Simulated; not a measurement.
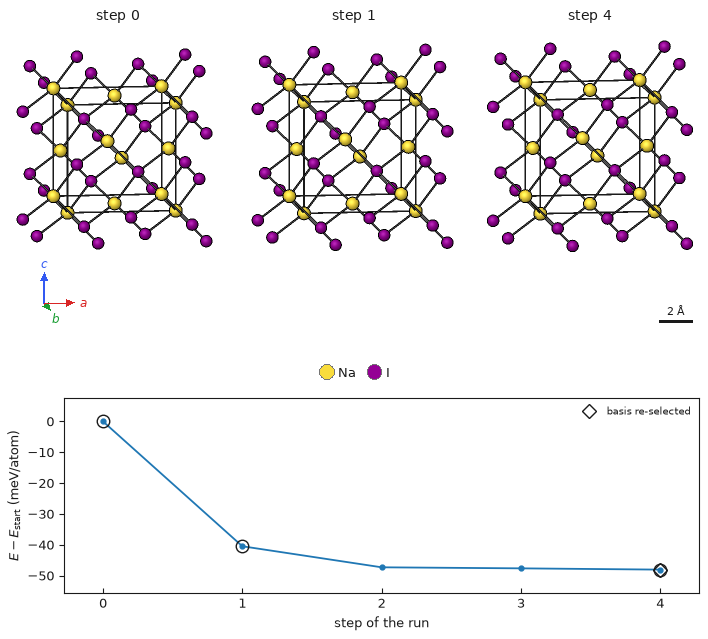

Frames of a relaxation of crystalline NaI (built on the zincblende type), marked on the history of the run. Style: ball-and-stick. Shown: the conventional cell (4 times the calculation's cell), from a free direction. Lengths and directions refer to the drawn axes.

These are results of DFT, PBEsol, plane waves, PAW, not measurements. Settings: plane-wave cutoff 420 eV; k-point mesh 6 × 6 × 6; occupations fermi dirac; smearing width 0.03 eV; no spin polarisation; cell and atoms relaxed; force threshold 0.01 eV/Å; at most 120 steps.

Q: Describe the path.

A: No atom moves by more than 0.005 Å relative to the cell. Cell: a = b = c 6.684 → 7.059 Å (+5.6 %). Volume +17.8 %. Among the contacts that change: I–Na 2.894 → 3.057 Å. The space group stays F-43m (No. 216). After 3 accepted moves (4 points after the start) the energy has fallen by 48.0 meV per atom. All forces vanish by symmetry, so only the cell relaxes. Pressure: 2.70 GPa at the start and 0.01 GPa at the end. The SCF was repeated once at an unchanged geometry on a basis and grid sized afresh for the cell, which shifted the energy by 0.4 meV per atom at most. Cost: 7.3 s on 2 threads of Intel(R) Xeon(R) 6975P-C (Granite Rapids), on a shared host, peak memory 0.41 GiB. Energy changes below include the shifts from bases selected anew. From step 0 to 1: volume +10.2 %, energy −40.5 meV per atom. From step 1 to 4: volume +6.9 %, energy −7.6 meV per atom.

```
step  E − E(0), meV/atom  pressure, GPa  volume, Å³/atom                      note
   0                0.00           2.70           37.328                          
   1              -40.46           0.88           41.135                          
   2              -47.29           0.19           43.284                          
   3              -47.63           0.00           43.964                          
   4              -48.04           0.01           43.964  same geometry, new basis
```
